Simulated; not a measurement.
GaP

```yaml
crystal:
  lattice:
    - [-2.68929, 2.68929, 0.00000]
    - [2.76151, 2.76151, 0.00000]
    - [0.00000, 0.00000, -5.45080]
  atoms:
    - { symbol: Ga, position: [0.00000, 0.00000, 0.99824] }
    - { symbol: Ga, position: [0.50000, 0.50000, 0.49824] }
    - { symbol: P, position: [0.00000, 0.50000, 0.75176] }
    - { symbol: P, position: [0.50000, 0.00000, 0.25176] }
```

Space group Imm2; started from the zincblende prototype, which need not be the ambient phase; changed on purpose from its base cell (shear xy strain +2.6%).

Method: DFT, r2SCAN, plane waves, PAW.

Predict the valence pseudo-density and electron localisation function between the atoms.

Ga–P (2.35 Å): the density is about 0.57 e/Å³ at the midpoint; the ELF peaks at about 0.90 in the valence shell of P, 0.9 Å from its nucleus, and is about 0.80 at the midpoint.

Does the calculation make it a metal, or give it a gap?

It is gapped, with a Kohn–Sham gap of 1.6 eV on the k-point mesh, an upper bound to the gap of this method.

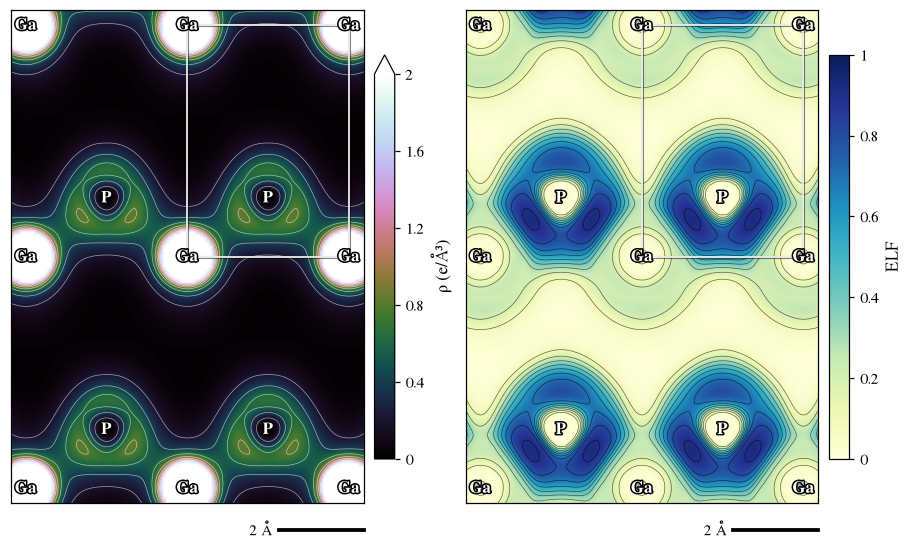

Computed valence pseudo-density and electron localisation function on the (010) plane of the conventional cell, in this order. 

The r2SCAN single point behind this (2 atoms in its input) took 4.8 s of wall time on 4 threads (processor not recorded). Command: `dft run input.yaml --threads 4 --pin off --max-ram 3686MiB --backend cpu --events-out ev --progress --plain --runs-dir out`. The program was a development build.
